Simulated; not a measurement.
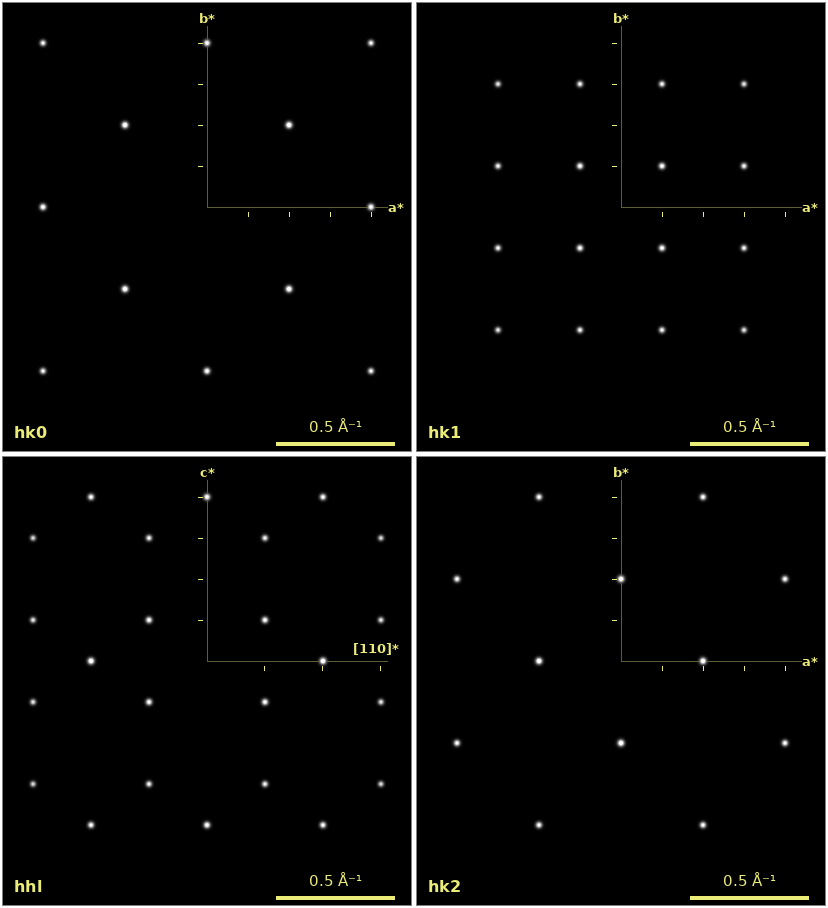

Simulated precession-type sections (X-rays; kinematic intensities, B = 0.5 Å²). The ticks mark integer indices of the conventional cell.

> Read the reciprocal cell and give the direct cell.

a* = 0.174, b* = 0.174, c* = 0.174 Å⁻¹; the cell is cubic with a = 5.74 Å.

> List the systematic absences.

Reflections are present only under these conditions. hkl: h + k = 2n, h + l = 2n; hk0: h = 2n, h + k = 4n; hhl: h + l = 2n; h00: h = 4n. The lattice is face-centred (F). Further gaps, such as 2 2 2, 4 4 2, come from atoms on special positions, not from the group's general conditions.

> Which space groups fit?

The intensities have Laue symmetry m-3m (the hk0 layer shows 4mm, hk1 shows 4mm). With these conditions only Fd-3m (No. 227) fits. The compound is Pt. Structure: the input geometry of an electronic-structure calculation (not necessarily at equilibrium); the starting structure was generated, so it need not be a known form of this composition.

A run of the calculation behind this (2 atoms in its input) took 33 s of wall time on 2 threads of Arm Neoverse V2, with a peak memory of 0.6 GiB. The host was shared, so the time is rough. The program was a development build.
